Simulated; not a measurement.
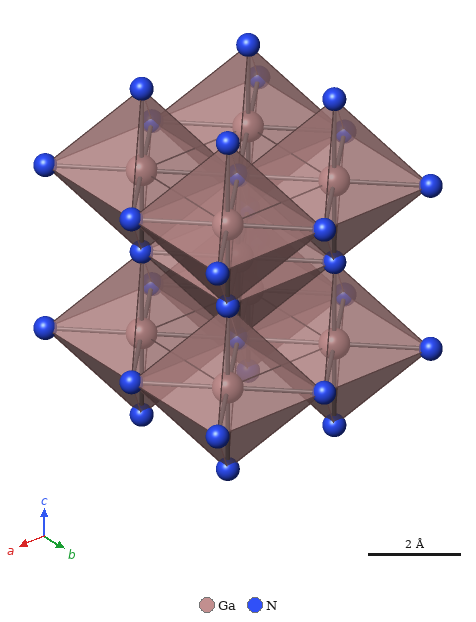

Figure 1. The structure (polyhedral view of the cell 2 times as large as that of the calculation, set on its symmetry axes, seen at an oblique angle; polyhedra are completed across the faces of the cell).

**GaN: band-structure calculation**

System: GaN (I4/mmm, 2 atoms in the cell).
Method: DFT, r2SCAN, plane waves, PAW, no spin polarisation.

The structure was built on a prototype by a generator. The geometry comes from this level: r2SCAN (a point of a series of strains). It belongs to a series of runs on one base structure; here: uniaxial_z strain -2.3%.

Input
```yaml
crystal:
  lattice:
    - [0.0, 2.1085154154, 2.060441264]
    - [2.1085154154, 0.0, 2.060441264]
    - [2.1085154154, 2.1085154154, 0.0]
  atoms:
    - { symbol: Ga, position: [0.0, 0.0, 0.0] }
    - { symbol: "N", position: [0.5, 0.5, 0.5] }
kpoints:
  mp_grid: { grid: [10, 10, 10] }
  band_path:
    path:
      - [0.0, 0.0, 0.0]
      - [0.5, 0.0, 0.5]
      - [0.625, 0.25, 0.625]
      - [0.375, 0.375, 0.75]
      - [0.5, 0.5, 0.5]
      - [0.5, 0.25, 0.75]
      - [0.1875, 0.1875, 0.375]
    npoints: 1
hamiltonian:
  xc: r2scan
scf:
  occupations: { method: fixed }
  n_extra_bands: 4
output:
  forces: true
  stress: true
  eigenvalues: true
  write_density: true
  write_potential: true
  elf: true
  volumetric_format: npy
```

Machine: 4 threads of an Arm (aarch64) CPU, shared host.

Launch command:
```bash
dft run input.yaml --threads 4 --pin off --max-ram 3686MiB --backend cpu --events-out ev --progress --plain --runs-dir out
```

The program's output
```
scf.n_extra_bands = 4 over 9 filled bands (N_el = 18.0): the run solves 13 bands
Engine: dft, aarch64-unknown-linux-gnu
Pseudopotentials: kind: paw
Pseudopotential: Ga, paw, valence charge 13, recommended cutoff 500 eV (meta_gga), Ga.paw
Pseudopotential: N, paw, valence charge 5, recommended cutoff 500 eV (meta_gga), N.paw
Functional definition: r2SCAN
  parameter k0 = 0.174
  parameter k1 = 0.065
  parameter a1 = 4.9479
  exchange = r2scan_x(k0 = k0, k1 = k1, a1 = a1)
  correlation = r2scan_c
Crystal: 2 atoms, lattice volume = 18.321 Å³
Basis set: ecut = 500 eV, 475 PW (Γ), exchange–correlation on 96×96×96 points (64 copies of the dense FFT grid, shifted against one another)
Bands: 13, of which v1, the nominal top of the filled ones, is band 9 counted from 1 (8 counted from 0)
Symmetry: 16 space group operations
Space group: I4/mmm (ITA 139), of the structure as read, at distance tolerance 2.6e-5 Å
k-points: 102 of 1000
Non-local potential: Ga, projectors of the file, l = 0: 2, l = 1: 2, l = 2: 3, l = 3: 1
Non-local potential: N, projectors of the file, l = 0: 2, l = 1: 2, l = 2: 1
PAW form: soft (Blöchl's): semilocal exchange-correlation on the pseudo side does not see the compensation charge
PAW frozen core: Ga, regenerated for the run's functional (the file was generated under x = pbe(κ = 0.804, μ = 0.2195149727645171), c = pbe(β = 0.06672455060314922))
PAW frozen core: N, regenerated for the run's functional (the file was generated under x = pbe(κ = 0.804, μ = 0.2195149727645171), c = pbe(β = 0.06672455060314922))
PAW one-centre angular grid: Ga, 590 points (default); XC on 160 Gauss nodes
PAW one-centre angular grid: N, 302 points (default); XC on 160 Gauss nodes
Initial density: superposition of atomic densities (neutral atoms: chi_scale 0, normalization atom), corrected by the library's trained network
Initial wavefunctions: pseudopotential atomic-orbital guess
Functional: x = r2scan, c = r2scan; τ floored in thin density (d = 2e-4 eV/Å³)
SCF iter   1: F=—  HF=-4175.365483 eV  |F-HF|=—  |Δ(HF+E_count)|=         —  Δρ=1.65e-2  dr2=1.71e-2  dr2_τ=1.00e-1  ethr=1.77e-3  ⟨swp⟩=4.2  Hψ=6083  notcnv=0  defer=140
preconditioner: auto → none  [insulator: Δε(μ)=1.125 eV  Ē_g=20.864 eV  n_scr=8 (ndim 8)  ℏωp=36.8 eV  f_vac=0.000  ε∞_Penn≈4.1]
SCF iter   2: F=—  HF=-4175.424960 eV  |F-HF|=—  |Δ(HF+E_count)|=   5.95e-2  Δρ=6.99e-3  dr2=4.99e-3  dr2_τ=1.05e-4  ethr=9.48e-5  ⟨swp⟩=2.4  Hψ=3317  notcnv=0  defer=202
SCF iter   3: F=—  HF=-4175.425243 eV  |F-HF|=—  |Δ(HF+E_count)|=   2.83e-4  Δρ=4.21e-3  dr2=1.17e-3  dr2_τ=1.35e-4  ethr=2.77e-5  ⟨swp⟩=2.7  Hψ=2354  notcnv=0  defer=203
SCF iter   4: F=—  HF=-4175.425195 eV  |F-HF|=—  |Δ(HF+E_count)|=   4.82e-5  Δρ=9.08e-4  dr2=9.94e-5  dr2_τ=3.26e-5  ethr=6.48e-6  ⟨swp⟩=2.5  Hψ=2177  notcnv=0  defer=203
SCF iter   5: F=—  HF=-4175.425186 eV  |F-HF|=—  |Δ(HF+E_count)|=   9.32e-6  Δρ=1.71e-4  dr2=5.15e-6  dr2_τ=3.35e-7  ethr=5.52e-7  ⟨swp⟩=2.1  Hψ=1947  notcnv=0  defer=25
SCF iter   6: F=—  HF=-4175.425185 eV  |F-HF|=—  |Δ(HF+E_count)|=   7.49e-7  Δρ=1.18e-4  dr2=2.50e-6  dr2_τ=1.75e-7  ethr=2.86e-8  ⟨swp⟩=2.0  Hψ=2190  notcnv=0  defer=1
SCF iter   7: F=—  HF=-4175.425185 eV  |F-HF|=—  |Δ(HF+E_count)|=   4.19e-7  Δρ=6.17e-5  dr2=6.93e-7  dr2_τ=7.80e-9  ethr=1.39e-8  ⟨swp⟩=1.0  Hψ=1326  notcnv=0  defer=1
SCF iter   8: F=-4175.425184 eV  HF=-4175.425184 eV  |F-HF|=3.21e-8  |Δ(HF+E_count)|=   1.46e-7  Δρ=1.61e-5  dr2=4.87e-8  dr2_τ=5.73e-10  ethr=5.56e-10  ⟨swp⟩=7.9  Hψ=8894  notcnv=0
SCF 1 converged in 8 iterations: F = -4175.425184 eV  dr2 = 4.87e-8
  greatest PAW one-centre occupation: 0.996 electrons in one spin orbital (limit 2), on the Ga atom at site 0 (counted from 0), in its partial waves of l = 2
NSCF: frozen V_eff on 7 k-points
SCF converged after 8 iterations
Free energy (F): -4175.425184 eV
Harris-Foulkes:  -4175.425184 eV  (|F-HF|=3.21e-8)
Internal energy: -4175.425184 eV  (E = F + TS)
E sigma→0 (E₀):  -4175.425184 eV
Fermi energy:    13.465949 eV
--- Per-component energies (eV) ---
  E_band       = 45.550723
  E_kinetic    = 249.666573
  E_local      = -1645.705669  (includes V_loc(G=0)·N_el)
  E_nonlocal   = 479.834089
  E_hartree    = 778.792105
  E_xc         = -121.997173
  E_vxc        = -143.685160  (∫ρ·V_xc dr)
  E_paw        = -2141.510859  (= ΣΔE_a)
  E_vpaw       = -459.720645  (= ΣTr[D̂ρ^β])
  E_aug_tail   = -0.000026  (compensation charges beyond the density's cutoff)
  E_vtau       = 7.579380  (kinetic-family band-sum trace: ∫τ·v_τ [+ j·A + Jᵃ·Aᵃ] dr)
  E_ewald      = -1773.821591
  E_core_change = -0.682634  (= ΣΔE_core)
  E_smearing   = -0.000000  (= −TS)
  E_closure    = 0.000000  (closes the sum)
  Σ components = -4175.425184   (vs F -4175.425184, Δ=0.00e0)
--- Forces (eV/Å), atoms counted from 1 ---
  atom   1  Ga    -0.00000000     0.00000000     0.00000000
  atom   2  N      0.00000000     0.00000000     0.00000000
  max |Σ_I F_I| component: 5.92e-30 eV/Å
--- Stress (GPa, compression-positive) ---
        4.401733       0.000000       0.000000
        0.000000       4.401733      -0.000000
        0.000000       0.000000       9.601986
  P = ⅓ Tr σ = 6.1352 GPa (61.352 kbar)
--- Band table (eV; the first three rows and the last of 102) ---
  k-point 0: bands = ["-4.8990", "-1.0203", "-1.0203", "-1.0097", "-0.9486", "-0.9133", "12.7746", "12.9954", "12.9954", "16.6156", "28.9417", "28.9417", "29.1318"]
  k-point 1: bands = ["-4.6976", "-1.0259", "-1.0134", "-1.0030", "-0.9586", "-0.9308", "11.7559", "12.8962", "13.0069", "17.5431", "26.7337", "28.2383", "28.6527"]
  k-point 2: bands = ["-4.1145", "-1.0571", "-1.0497", "-1.0347", "-0.9223", "-0.9187", "9.6467", "12.9949", "13.0466", "18.8548", "24.7116", "26.4123", "27.0111"]
  k-point 101: bands = ["-3.1434", "-1.2073", "-0.8210", "-0.7149", "-0.7149", "2.0786", "6.0465", "10.1454", "10.1454", "14.6523", "21.7947", "27.0568", "29.3850"]
```

File bands.tsv
```
# k_distance	band_0	band_1	band_2	band_3	band_4	band_5	band_6	band_7	band_8	band_9	band_10	band_11	band_12
# fermi_ev = 13.465949
# lock_threshold_ev = 1e-6
# [0, 0, 0] at k_distance = 0.000000
# [0.5, 0, 0.5] at k_distance = 1.489955
# [0.625, 0.25, 0.625] at k_distance = 2.022914
# [0.375, 0.375, 0.75] at k_distance = 2.938904
# [0.5, 0.5, 0.5] at k_distance = 3.865558
# [0.5, 0.25, 0.75] at k_distance = 4.931476
# [0.1875, 0.1875, 0.375] at k_distance = 5.881140
# levels_relative_to = fermi_ev
# free_energy_ev = -4175.425184
# largest_residual_norms_ev = 3.071e-4 5.021e-4 5.182e-4 4.272e-4 5.980e-4 4.879e-4 5.697e-4 1.683e-3 8.541e-4 9.972e-4 1.154e-3 8.663e-4 8.879e-4
0.000000	-18.364993	-14.486263	-14.486263	-14.475668	-14.414513	-14.379283	-0.691327	-0.470557	-0.470557	3.149627	15.475755	15.475755	15.665887
1.489955	-16.643296	-14.667647	-14.279828	-14.208280	-14.175361	-11.612712	-7.478292	-3.339974	-3.004040	1.426051	8.614113	13.284777	15.785577
2.022914	-16.297576	-14.592884	-14.437821	-14.338414	-14.227132	-12.062851	-6.441580	-5.910316	-2.173098	4.066115	9.985240	12.378153	13.939042
2.938904	-16.315113	-14.599317	-14.435514	-14.319887	-14.220177	-11.911378	-6.431282	-5.827292	-2.347448	3.755394	9.806312	12.690776	13.747691
3.865558	-15.177353	-14.710170	-14.686344	-14.677308	-14.257288	-14.238835	-8.512374	-0.241691	-0.117287	5.495781	9.777244	10.295875	10.768393
4.931476	-16.291933	-14.486227	-14.485593	-14.469950	-14.178023	-11.759595	-5.657523	-5.621019	-4.554474	5.834973	10.834343	11.300400	11.601092
5.881140	-16.790179	-14.578966	-14.550420	-14.516805	-14.382777	-14.140601	-4.951662	-2.692015	-0.039508	7.213960	9.294096	11.119144	11.506054
```

File rho_z.tsv
```
# z_ang	rho[e/angstrom^3]
# format = dft-planar-average/11
# lattice	0.000000000	2.108515415	2.060441264
# lattice	2.108515415	0.000000000	2.060441264
# lattice	2.108515415	2.108515415	0.000000000
# sites	2
# site	31	0.000000000	0.000000000	0.000000000
# site	7	2.108515415	2.108515415	2.060441264
0.000000	2.356225e0
0.124245	2.150445e0
0.248491	1.660846e0
0.372736	1.145787e0
0.496982	7.823812e-1
0.621227	5.984420e-1
0.745473	5.427912e-1
0.869718	5.601938e-1
0.993964	6.135533e-1
1.118209	6.768179e-1
1.242455	7.302088e-1
1.366700	7.632621e-1
1.490946	7.741101e-1
1.615191	7.632621e-1
1.739436	7.302088e-1
1.863682	6.768179e-1
1.987927	6.135533e-1
2.112173	5.601938e-1
2.236418	5.427912e-1
2.360664	5.984420e-1
2.484909	7.823812e-1
2.609155	1.145787e0
2.733400	1.660846e0
2.857646	2.150445e0
```

File v_z.tsv
```
# z_ang	v_es[eV]	v_tot[eV]
# format = dft-planar-average/11
# xc	r2scan
# density_cutoff_ev	2000
# datasets	Ga=:simpson_from_first_knot:soft:shift=0	N=:simpson_from_first_knot:soft:shift=0
# lattice	0.000000000	2.108515415	2.060441264
# lattice	2.108515415	0.000000000	2.060441264
# lattice	2.108515415	2.108515415	0.000000000
# sites	2
# site	31	0.000000000	0.000000000	0.000000000
# site	7	2.108515415	2.108515415	2.060441264
0.000000	5.668935e0	-6.083694e0
0.124245	5.751798e0	-6.054684e0
0.248491	5.998910e0	-5.987037e0
0.372736	6.402717e0	-5.787406e0
0.496982	6.946006e0	-5.354788e0
0.621227	7.429447e0	-5.020664e0
0.745473	7.632525e0	-5.101583e0
0.869718	7.546271e0	-5.495197e0
0.993964	7.238400e0	-6.056317e0
1.118209	6.753579e0	-6.698794e0
1.242455	6.166481e0	-7.338811e0
1.366700	5.671107e0	-7.875497e0
1.490946	5.481277e0	-8.098704e0
1.615191	5.671107e0	-7.875497e0
1.739436	6.166481e0	-7.338811e0
1.863682	6.753579e0	-6.698794e0
1.987927	7.238400e0	-6.056317e0
2.112173	7.546271e0	-5.495197e0
2.236418	7.632525e0	-5.101583e0
2.360664	7.429447e0	-5.020664e0
2.484909	6.946006e0	-5.354788e0
2.609155	6.402717e0	-5.787406e0
2.733400	5.998910e0	-5.987037e0
2.857646	5.751798e0	-6.054684e0
```

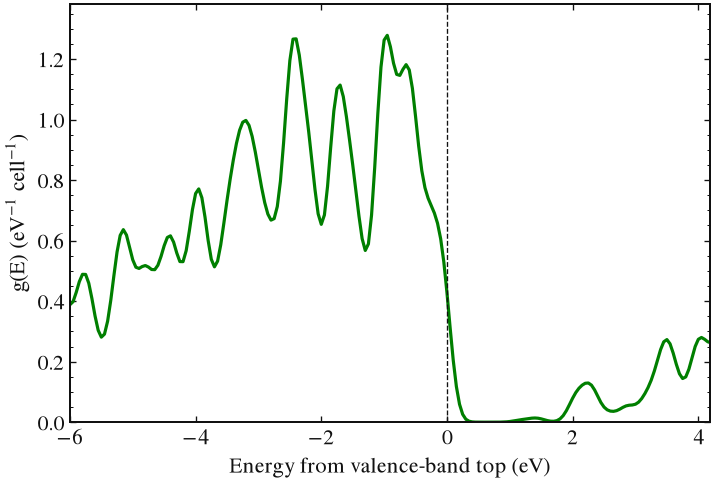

Figure 2. Density of states (the curve is built from the levels of the k mesh with Gaussians 0.3 eV wide, which also blur the band edges), with energies from the valence-band top. There is a gap of 1.19 eV on the k-point mesh. Small ripples come from the finite k-point mesh.

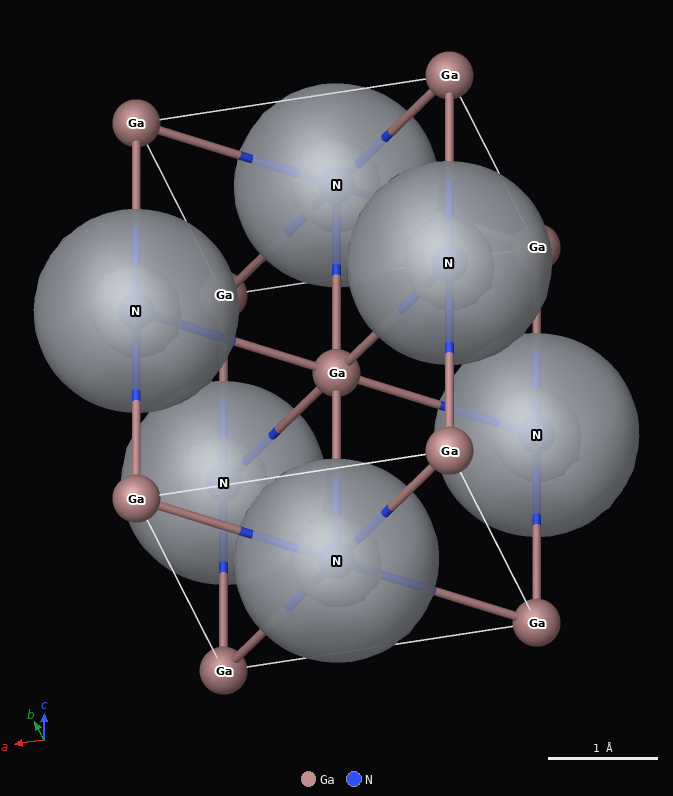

Figure 3. Isosurface of the ELF at 0.65 (grey), seen at an oblique angle. Core shells and regions of very low density are left out. Sticks mark near contacts. The outline is the cell set on symmetry axes. Values along some short contacts: Ga–N (2.06 Å): the ELF is about 0.40 at the midpoint. Ga–N (2.11 Å): the ELF is about 0.35 at the midpoint. The fields are those of the smooth PAW valence density.

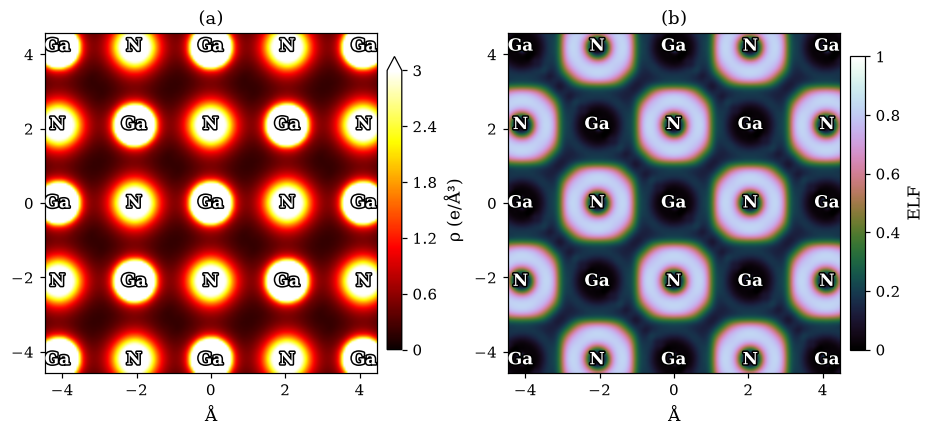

Figure 4. (a) valence charge density (pseudo); (b) electron localisation function on the (110) plane of the conventional cell. Atoms in the plane: Ga and N. Ga–N (2.06 Å): the density is about 0.58 e/Å³ at the midpoint; the ELF is about 0.40 at the midpoint. Ga–N (2.11 Å): ρ at the midpoint is about 0.53 e/Å³; the ELF is about 0.35 at the midpoint. Away from the nuclei the density in this plane falls to 0.19 e/Å³ at its lowest.

Results in brief

| quantity | value |
| --- | --- |
| outcome | converged |
| space group (tolerance 0.01 Å) | I4/mmm (139) |
| electrons treated | 18 |
| free energy | −4175.4252 eV |
| Fermi energy | 13.466 eV |
| gap on the k-point mesh | 1.19 eV |
| pressure | 6.14 GPa |
| largest force (length of the vector) | under 0.001 eV/Å |
| wall time | 1.6 s (CPU time 5.4 s) |
| peak memory | 0.37 GiB |
